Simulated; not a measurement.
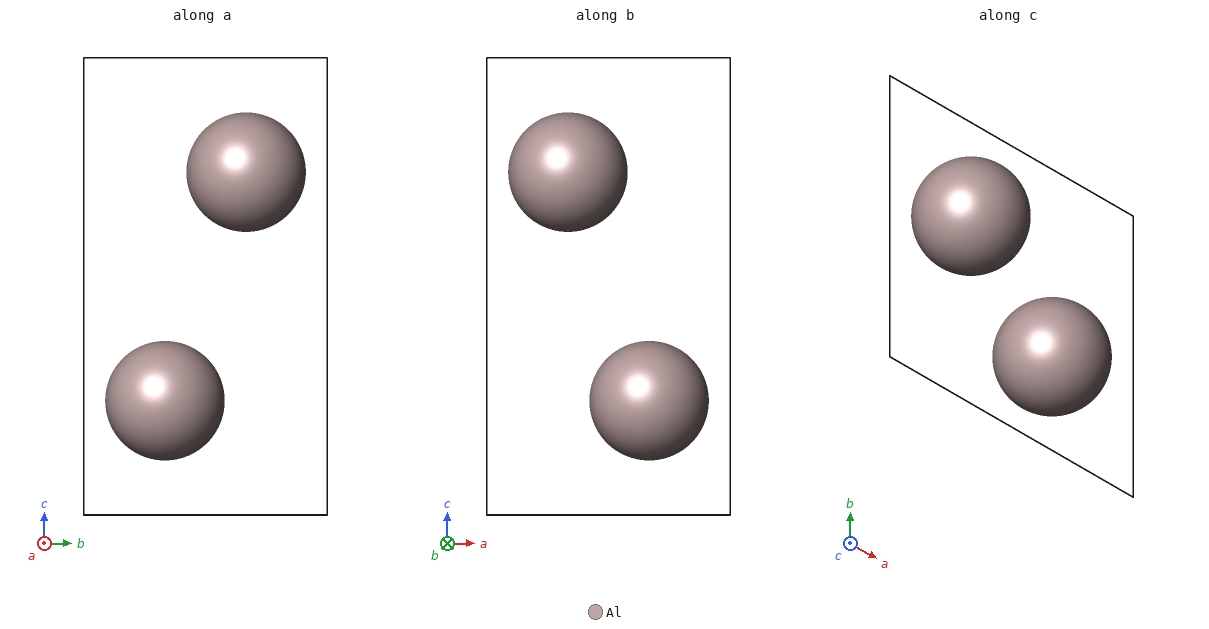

We look at a spheres-only model of the crystal along the a axis, along the b axis and along the c axis. The edges of the conventional unit cell are marked.

Lattice parameters: a = 2.851 Å, b = 2.851 Å, c = 4.636 Å, α = 90.00°, β = 90.00°, γ = 120.00°.

**Convert the drawing into a table of Wyckoff sites.**

Space group P6_3/mmc (No. 194).
```
atom  site       x       y       z
  Al    2d  0.3333  0.6667  0.7500
```

It goes back to a structure type filled with this element by a generator (whether the element takes this form wasn't checked). Earlier steps of the study may have refined or changed the cell and positions. An electronic-structure calculation with the program was run on it.

Cost: the PBEsol single point behind this (2 atoms in its input) took 3.6 s of wall time on 4 threads of Arm Neoverse V1, with a peak memory of 0.53 GiB. The host was shared, and the program was a development build.
